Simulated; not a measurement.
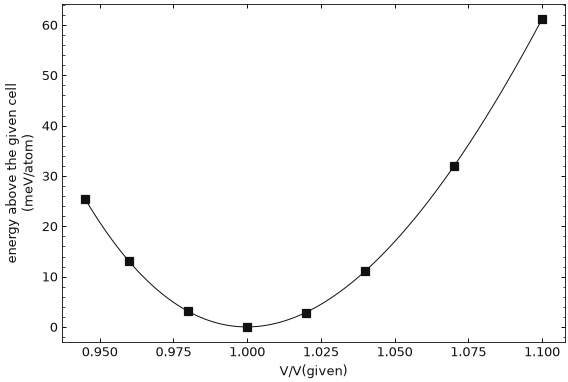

The figure shows the energy above the given cell against V/V(given).

How it was computed, with an electronic-structure code: plane-wave density functional theory, PAW datasets, Gaussian smearing 0.05 eV: equation of state, the given cell scaled in volume with shape and atoms relaxed at each volume (as far as symmetry leaves them free); third-order Birch-Murnaghan fit. Level: PBE, no spin polarisation.

Question: For which of these solids was it computed?
A. ThSO, P4/nmm (No. 129), 17.9 Å³/atom
B. AcBr₃, P6_3/m (No. 176), 34.7 Å³/atom
C. ThIr₅, P6/mmm (No. 191), 17.9 Å³/atom

Answer: A, ThSO: energy above the given cell from 0.00 meV/atom to 61.12 meV/atom, V0 17.89 Å³/atom, B0 134 GPa. The others give: AcBr₃, energy above the given cell from 0.00 meV/atom to 20.04 meV/atom, V0 34.72 Å³/atom, B0 23.2 GPa; ThIr₅, energy above the given cell from 0 meV/atom to 114 meV/atom, V0 17.9 Å³/atom, B0 245 GPa.

Timing: 24 of the runs behind this (inputs of 6 to 8 atoms) needed 9 to 59 s of wall time each (median 16 s), on 4 threads of AMD EPYC 7R43 (Zen 3) or Arm Neoverse V2. The hosts were shared, and the program was a development build.
